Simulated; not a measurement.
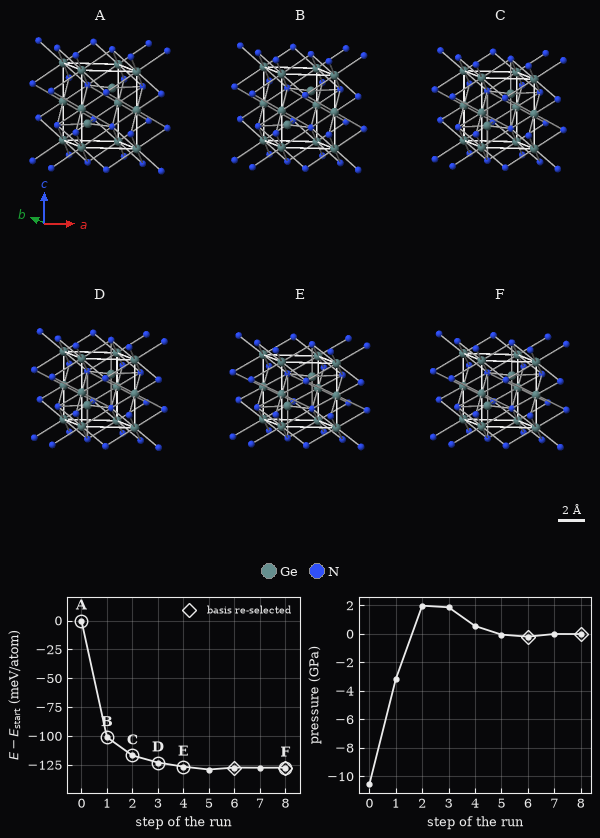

Frames of a relaxation of a crystal of Ge2N (a generated structure, set up in P6_3/mmc) (coarse preliminary run), marked on the history of the run. The picture is a ball-and-stick view of the cell of the calculation, seen slightly off an axis.

Level of theory: DFT PBE, scalar-relativistic, plane waves, PAW. Set-up: plane-wave cutoff 420 eV; k-point mesh 6 × 6 × 4; occupations gaussian; smearing width 0.1 eV; no spin polarisation; cell and atoms relaxed; force threshold 0.04 eV/Å; at most 70 steps.

> Describe the path.

The atoms keep their places relative to the cell (all moves are under 0.005 Å). The drawn cell changes as follows: a = b 4.426 → 4.375 Å (−1.2 %), c 6.163 → 5.254 Å (−14.8 %); the volume changes by −16.7 %. Among the contacts that change: Ge–N 3.082 → 2.627 Å, Ge–N 2.984 → 2.847 Å, Ge–N 2.555 → 2.526 Å. The space group stays P6_3/mmc (No. 194). After 6 accepted moves (8 points after the start) the energy has fallen by 127 meV per atom. All forces vanish by symmetry, so only the cell relaxes. Pressure: −10.56 GPa at the start and −0.01 GPa at the end. At 2 points the geometry stayed and the basis and grid were re-selected for the new cell (energy shift of 1.7 meV per atom at most each time). Cost: 92 s on 1 thread of Intel(R) Xeon(R) Processor @ 2.50GHz (Skylake/Cascade Lake) (shared host), peak memory 0.42 GiB. Energy changes below include the shifts from bases selected anew. From step 0 to 1: volume −12.2 %, energy −101 meV per atom. From step 1 to 2: volume −6.3 %, energy −15.8 meV per atom. From step 2 to 3: volume −0.2 %, energy −6.1 meV per atom. From step 3 to 4: volume +1.1 %, energy −3.6 meV per atom. From step 4 to 8: volume +0.3 %, energy −0.9 meV per atom.

| step | E − E(0), meV/atom | pressure, GPa | volume, Å³/atom | note |
| --- | --- | --- | --- | --- |
| 0 | 0.00 | -10.56 | 17.427 |  |
| 1 | -101.03 | -3.17 | 15.301 |  |
| 2 | -116.81 | 1.98 | 14.340 |  |
| 3 | -122.93 | 1.87 | 14.307 |  |
| 4 | -126.51 | 0.56 | 14.466 |  |
| 5 | -128.97 | -0.05 | 14.542 |  |
| 6 | -127.31 | -0.19 | 14.542 | same geometry, new basis |
| 7 | -127.43 | -0.01 | 14.513 |  |
| 8 | -127.38 | -0.01 | 14.513 | same geometry, new basis |
